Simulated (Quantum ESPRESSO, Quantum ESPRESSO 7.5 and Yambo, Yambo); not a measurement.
# As (buckled honeycomb monolayer): bands and cutoff in G0W0 with Yambo

Wanted: a converged G0W0 gap of As (buckled honeycomb monolayer), or an estimate of the limit.

Main program and level: Quantum ESPRESSO 7.5 and Yambo 5.3.0; PBE and many-body steps on it, plane waves.

### 1. Set-up

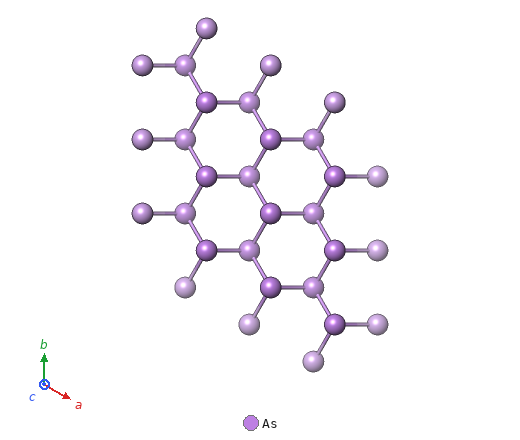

Start, viewed from above; arsenic purple. 3×3×1 cells are drawn. Some periodic images of atoms are drawn too.

The cell holds 2 atoms: 2 As. Cell: a = 3.611 Å, b = 3.611 Å, c = 14.000 Å, α = 90.0°, β = 90.0°, γ = 120.0°. Vacuum lies along c.

The structure was relaxed with PBE. The runs that relaxed it are not among those shown.

### 2. Empty states on the mesh, 6×6×1 mesh, 225 bands

This step: Quantum ESPRESSO 7.5; DFT, PBE, plane waves, norm-conserving pseudopotentials.

The sums over transitions need many empty states on a uniform mesh; this step solves for them.

File pw.in:

```
&control
  calculation = 'nscf'
  prefix = 'x'
  outdir = 'o'
  pseudo_dir = 'pseudo'
/
&system
  ibrav = 0
  nat = 2
  ntyp = 1
  ecutwfc = 76.0
  nbnd = 225
  force_symmorphic = .true.
/
&electrons
  conv_thr = 1e-9
  electron_maxstep = 80
  diago_full_acc = .true.
  diago_thr_init = 5e-6
/
ATOMIC_SPECIES
  As 74.922 As.upf
CELL_PARAMETERS angstrom
  3.6113928119 0.0000000000 0.0000000000
  -1.8056964060 3.1275579181 0.0000000000
  0.0000000000 0.0000000000 14.0000000000
ATOMIC_POSITIONS crystal
  As 0.3333333333 0.6666666667 0.4503491445
  As 0.6666666667 0.3333333333 0.5496508555
K_POINTS automatic
  6 6 1 0 0 0
```

Started as:

```
OMP_NUM_THREADS=1 mpirun -n 4 pw.x -nk 4 -in pw.in > pw.out
```

Log:

```text
Program PWSCF v.7.5 starts

     This program is part of the open-source Quantum ESPRESSO suite
     for quantum simulation of materials; please cite
         "P. Giannozzi et al., J. Phys.:Condens. Matter 21 395502 (2009);
         "P. Giannozzi et al., J. Phys.:Condens. Matter 29 465901 (2017);
         "P. Giannozzi et al., J. Chem. Phys. 152 154105 (2020);
     in publications or presentations arising from this work. More details at

     Atomic positions and unit cell read from directory:
     o/x.save/

     Message from routine setup:
[...]
67.8166

          k = 0.0000 0.3849 0.0000 ( 11944 PWs)   bands (ev):

[...]
29.6949  29.9048  29.9395  30.4629  30.6375  31.1528  31.4642  31.5106
     [... 17 further rows ...]
    67.9047  68.0835  68.2906  68.5945  68.7537  68.9222  68.9665  69.2437
    69.3829

          k = 0.0000-0.5774 0.0000 ( 11918 PWs)   bands (ev):

     [... further k-points ...]

     highest occupied, lowest unoccupied level (ev):    -1.1908    0.4471

     XML data file, pseudopotentials, collected wavefunctions

=------------------------------------------------------------------------------=
   JOB DONE.
=------------------------------------------------------------------------------=
```

It took 59 s on 4 MPI ranks of Arm Neoverse V1, shared host; peak memory 1.1 GiB; 4 min of CPU time.

Numbers from this step:

* gap: 1.638 eV
* k of the valence top: 0, 0, 0
* k of the conduction bottom: 0, 0.3333, 0
* least direct gap: 1.936 eV
* k points computed: 7
* lowest point of the top converged band, above the valence top: 66.9914 eV

On this mesh the gap is 1.638 eV.

The density comes from a self-consistent run that is not shown.

### 3. Conversion and set-up

This step: Yambo 5.3.0; conversion and set-up on PBE, plane waves, norm-conserving pseudopotentials.

The states are converted to the many-body program's format and the q mesh is built.

Started as:

```
(cd o/x.save; p2y > p2y.log; mv SAVE ../..); yambo > setup.log
```

Log:

```text
 Yambo, version 5.3.0

 [02] CORE Variables Setup
 =========================

  [02.01] Unit cells
  ==================

  Cell kind             :  HCP
  Atoms in the cell     :  As
  number of As atoms    :  2

  List of atomic masses
  Mass of As    :  74.92200

  List of atomic coordinates    : [cc]
  As1       : -0.40422E-09   3.9402       11.915      order 1
  As2       :   3.41227   1.97008  14.54165  order 2

  Alat factors          :   6.82454   5.91023  26.45617 [a.u.]
  Direct lattice volume :   1067.10    [a.u.]
  Direct lattice vectors:  A[ 1 ]  A[ 2 ]  A[ 3 ]
[...]
BZ  Q-points                                      :   36

 K/Q-points units:
 rlu = crystal or reduced units; cc = cartesian coordinates; iku = interal k-units

 Q [1]          [rlu]:  0.000000  0.000000  0.000000
 Q [2]          [rlu]:  0.10868E-16  0.16667       0.0000
 Q [3]          [rlu]:  0.21736E-16  0.33333       0.0000
 Q [4]          [rlu]: -0.32605E-16 -0.50000       0.0000
 Q [5]          [rlu]:  0.166667  0.166667  0.000000
 Q [6]          [rlu]:  0.166667  0.333333  0.000000
 Q [7]          [rlu]:  0.333333  0.333333  0.000000

  [03.01] X indexes
  =================

   [03.01.01] Sigma indexes
   ========================

 [06] Game Over & Game summary
```

### 4. 58 bands, 95.2 eV

G0W0 replaces the xc potential by the self-energy, built once from these orbitals. Only a window of levels is corrected, while the sums run over the empty bands that the input names.

This step: G0W0 on PBE, plane waves, norm-conserving pseudopotentials.

File gw1.in:

```
HF_and_locXC
gw0
dyson
ppa
em1d
rim_cut
rim_w
RandQpts= 3000000
RandGvec= 100 RL
CUTGeo= "slab z"
RandGvecW= 9 RL
EXXRLvcs= 76 Ry
VXCRLvcs= 304 Ry
Chimod= "HARTREE"
% BndsRnXp
 1 | 58 |
%
NGsBlkXp= 7 Ry
% LongDrXp
 1 | 1 | 0 |
%
% GbndRnge
 1 | 58 |
%
DysSolver= "n"
ExtendOut
PPAPntXp= 27.21138 eV
% QPkrange
 1 | 1 | 14 | 17 |
 3 | 3 | 14 | 17 |
%
```

Started as:

```
OMP_NUM_THREADS=1 mpirun -n 4 yambo -F gw1.in -J gw1 -C gw1 > gw1.log
```

Log:

```text
 Yambo, version 5.3.0

 [02] CORE Variables Setup
 =========================

  [... cell, symmetries and grids as in the set-up ...]

  [02.05] Energies & Occupations
  ==============================

  [X] === General ===
  [X] Electronic Temperature                        :  0.000000  0.000000 [eV K]
  [X] Bosonic    Temperature                        :  0.000000  0.000000 [eV K]
  [X] Finite Temperature mode                       : no
  [X] El. density                                   :  0.18972E+24 [cm-3]
  [X] Fermi Level                                   : -1.190779 [eV]

  [X] === Gaps and Widths ===
  [X] Conduction Band Min                           :  1.637909 [eV]
  [X] Valence Band Max                              :  0.000000 [eV]
  [X] Filled Bands                                  :  15
  [X] Empty Bands                                   :   16  225
  [X] Direct Gap                                    :  1.935692 [eV]
  [X] Direct Gap localized at k                     :  1
  [X] Indirect Gap                                  :  1.637909 [eV]
  [X] Indirect Gap between kpts                     :  1  3
  [X] Last valence band width                       :  1.955912 [eV]
  [X] 1st conduction band width                     :  1.154846 [eV]

 [03] Transferred momenta grid and indexing
 ==========================================

 IBZ Q-points                                      :   7
 BZ  Q-points                                      :   36

 K/Q-points units:
 rlu = crystal or reduced units; cc = cartesian coordinates; iku = interal k-units

 Q [1]          [rlu]:  0.000000  0.000000  0.000000
 Q [2]          [rlu]:  0.10868E-16  0.16667       0.0000
 Q [3]          [rlu]:  0.21736E-16  0.33333       0.0000
 Q [4]          [rlu]: -0.32605E-16 -0.50000       0.0000
 Q [5]          [rlu]:  0.166667  0.166667  0.000000
 Q [6]          [rlu]:  0.166667  0.333333  0.000000
 Q [7]          [rlu]:  0.333333  0.333333  0.000000

 [04] Coloumb potential Random Integration (RIM)
 ===============================================

 Performing RIM of v_slab

  [04.01] RIM initialization
  ==========================

  * Diagonal components only detected *

  8 x (sBL volume)        :  0.051656 [a.u.]
  sBZ random points       :  3000000
  Points outside the sBZ  :  24000829
  RL volume               :  0.232453 [a.u.]
  Integrated volume       :  0.232445 [a.u.]

  [04.02] RIM integrals
  =====================

  Gamma point sphere radius             :  0.041603 [a.u.]
  Points outside the sphere             :  2398884
  [Int_sBZ(q=0) 1/q^2]*(Vol_sBZ)^(-1/3) =:  7.487273
                                 should be <:  7.795600

  Summary of Coulomb integrals for non-metallic bands |Q|[au] RIM/Bare

  Q [1] 0.100000E-4 0.960449 * Q [2] 0.177184 0.997450
  Q [5] 0.306892 1.024425 * Q [3] 0.354368 1.023516
  Q [6] 0.468785 1.017616 * Q [4] 0.531552 1.014593
  Q [7] 0.613783 1.011288
  Non-periodic chartesian directions : none
  Optical renormalization            :  26.45617 [au]
  Polarizability dimension           : length

 [05] Coloumb potential CutOffslab
 =================================

 Cut directionsZ
 Slab Cutoff:Z
 Symmetry test passed : yes

 [06] Dipoles
 ============

  [06.01] Setup: observables and procedures
  =========================================

 [07] Dynamic Dielectric Matrix (PPA)
 ====================================

 [WR./gw1//ndb.pp]---------------------------------------------------------------
  Brillouin Zone Q/K grids (IBZ/BZ)                :    7   36    7   36
  RL vectors                                       :  14617 [WF]
  Coulomb cutoff potential                         : slab z
  Electronic Temperature                           :  0.000000 [K]
  Bosonic    Temperature                           :  0.000000 [K]
  PPA    diel. fun.  energies                      : Perdew, Burke & Ernzerhof(X)+Perdew, Burke & Ernzerhof(C)
  wavefunctions                                    : Perdew, Burke & Ernzerhof(X)+Perdew, Burke & Ernzerhof(C)
[...]
X poles                                          :  100.0000 [o/o]
  RL vectors in the sum                            :  14617
  [r,Vnl] included                                 : yes
  Field direction                                  :  0.707107E-5  0.707107E-5   0.00000
  BZ energy Double Grid                            : no
  BZ energy DbGd points                            : 0
  BZ Q point size factor                           : -1.000000
  X Optical Averaged directions                    : none

 [08] Local Exchange-Correlation + Non-Local Fock
 ================================================

 [VXC] Plane waves :   95457
 [EXS] Plane waves :  12073

 QP @ state[ 1 ] K range:  1  1
 QP @ state[ 1 ] b range:  14  17
 QP @ state[ 2 ] K range:  3  3
 QP @ state[ 2 ] b range:  14  17

 [xc] Functional : Perdew, Burke & Ernzerhof(X)+Perdew, Burke & Ernzerhof(C)
 [xc] LIBXC used to calculate xc functional
  PP Number of Atomic Species                      :  1
  NLCC RL compoments                               :   95457
  PP Number of Atomic Species                      :  1
  NLCC RL compoments                               :   95457

 [xc] E_xc :  -21.87158 [Ha]
      E_xc :  -43.74316 [Ry]

  Local XC kind (lXC) : Perdew, Burke & Ernzerhof(X)+Perdew, Burke & Ernzerhof(C)
  Non-Local XC kind (nlXC) : Hartree-Fock

  Corrections @ K [1] :  [eV]
 <14|nlXC|14> = -15.51940  0.15273E-16 <14|lXC|14> = -13.27479  0.37763E-15
 <15|nlXC|15> = -15.51942 -0.67393E-19 <15|lXC|15> = -13.27479  0.47204E-16
 <16|nlXC|16> = -8.987752  0.27266E-17 <16|lXC|16> = -12.19209  0.18882E-15
 <17|nlXC|17> = -9.078108  0.65884E-18 <17|lXC|17> = -12.53426  0.000000

  Corrections @ K [3] :  [eV]
 <14|nlXC|14> = -15.53026 -0.75883E-18 <14|lXC|14> = -12.67475  0.28323E-15
 <15|nlXC|15> = -14.72921  0.11610E-17 <15|lXC|15> = -11.95550  0.000000
 <16|nlXC|16> = -7.644538 -0.11310E-17 <16|lXC|16> = -10.51954  0.14161E-15
 <17|nlXC|17> = -6.598290  0.19190E-17 <17|lXC|17> = -10.33825 -0.94408E-16

 [09] Dyson equation: Newton solver
 ==================================

  [09.01] RIM-W interpolation
  ===========================

  [WARNING] RIM-W works only for 2D semiconductors with slab cutoff
  Found compatible q grid: 2D
  q_min[ 1 ]:  0.16667      0.11217E-11   0.0000     [rlu]
   0.166667  0.083333  0.000000 [iku]
  q_min[ 2 ]:  0.10868E-16  0.16667       0.0000     [rlu]
   0.10868E-16  0.16667       0.0000     [iku]
  G-vectors :   9
  G-vectors loaded:   63
  Number of interpolated frequencies:  2

  Evaluating coefficients q = 0
  Evaluating coefficients q = 0

  [09.02] RIM-W integrals
  =======================

  8 x (sBL volume)        :  0.051656 [a.u.]
  sBZ random points       :  3000000
  Points outside the sBZ  :  24000829
  RL volume               :  0.232453 [a.u.]
  Integrated volume       :  0.232445 [a.u.]

  [09.03] RIM integrals
  =====================

  Comparison between head Wc = W - v averages: < Wc > [au] RIM-W/RIM

   < -Wc [Q = 1] > 0.364174E-1 0.484107E-4 * < -Wc [Q = 2] > 0.005322 0.005132
   < -Wc [Q = 3] > 0.974217E-3 0.953068E-3 * < -Wc [Q = 4] > 0.325079E-3 0.321251E-3
   < -Wc [Q = 5] > 0.001430 0.001396 * < -Wc [Q = 6] > 0.468214E-3 0.463263E-3
   < -Wc [Q = 7] > 0.217500E-3 0.216120E-3

  Comparison between head Wc = W - v averages: < Wc > [au] RIM-W/RIM

   < -Wc [G = 1,G`=0] > 0.364174E-1 0.484107E-4 * < -Wc [G = 2,G`=0] >-0.002022 0.000000
   < -Wc [G = 3,G`=0] >-0.002022 0.000000 * < -Wc [G = 4,G`=0] > 0.705425E-4  0.00000
   < -Wc [G = 5,G`=0] > 0.705638E-4  0.00000 * < -Wc [G = 6,G`=0] > 0.511797E-4  0.00000
   < -Wc [G = 7,G`=0] > 0.511524E-4  0.00000 * < -Wc [G = 8,G`=0] >-0.168314E-4  0.00000
   < -Wc [G = 9,G`=0] >-0.168290E-4  0.00000

 [10] G0W0 (W PPA)
 =================

 [  GW  ] Bands range     :    1   58
 [GW/PPA] G damping       :  0.100000 [eV]

 QP @ state[ 1 ] K range:  1  1
 QP @ state[ 1 ] b range:  14  17
 QP @ state[ 2 ] K range:  3  3
 QP @ state[ 2 ] b range:  14  17

  Sc/G bands                                       :    1   58
  Sc/G damping                                     :  0.100000 ev
  Sc bands terminator                              : no
  Sx RL components                                 :  12073

  QP @ state[ 1 ] K range                          :  1  1
  QP @ state[ 1 ] b range                          :  14  17
  QP @ state[ 2 ] K range                          :  3  3
  QP @ state[ 2 ] b range                          :  14  17
  GF energies kind                                 : Perdew, Burke & Ernzerhof(X)+Perdew, Burke & Ernzerhof(C)
  GF WF`s kind                                     : Perdew, Burke & Ernzerhof(X)+Perdew, Burke & Ernzerhof(C)
  Xs energies kind                                 : Perdew, Burke & Ernzerhof(X)+Perdew, Burke & Ernzerhof(C)
  Xs WF`s kind                                     : Perdew, Burke & Ernzerhof(X)+Perdew, Burke & Ernzerhof(C)

 [14] Game Over & Game summary
```

Numbers from this step:

```yaml
g0w0_gap_on_the_points_computed: 2.816 eV
starting_gap_on_the_mesh: 1.638 eV
k_of_the_valence_top: 0, 0, 0
k_of_the_conduction_bottom: 0, 0.3333, 0
least_direct_g0w0_gap_on_the_computed_points: 3.235 eV
z_at_the_valence_top: 0.7407
z_at_the_conduction_bottom: 0.7472
```

The gap on the mesh goes from 1.64 eV to 2.82 eV, a correction of +1.18 eV.

(Part 1 of 2 ends here.)

[Paths, hosts, dates, memory and timing lines, banners, echoed tables and standing remarks are left out of the program output.]

[Logs are printed without paths, hosts, clocks, repeated set-up lines and the standing remarks that a program may print on its own settings, such as how far it seeks lower states.]

[Runs of the session that timed out or met a known fault of the program may be left out.]

[Hosts, paths, dates, database ids (printed as entryN), source tags and the programs' standing remarks are cut or masked in the printed files.]
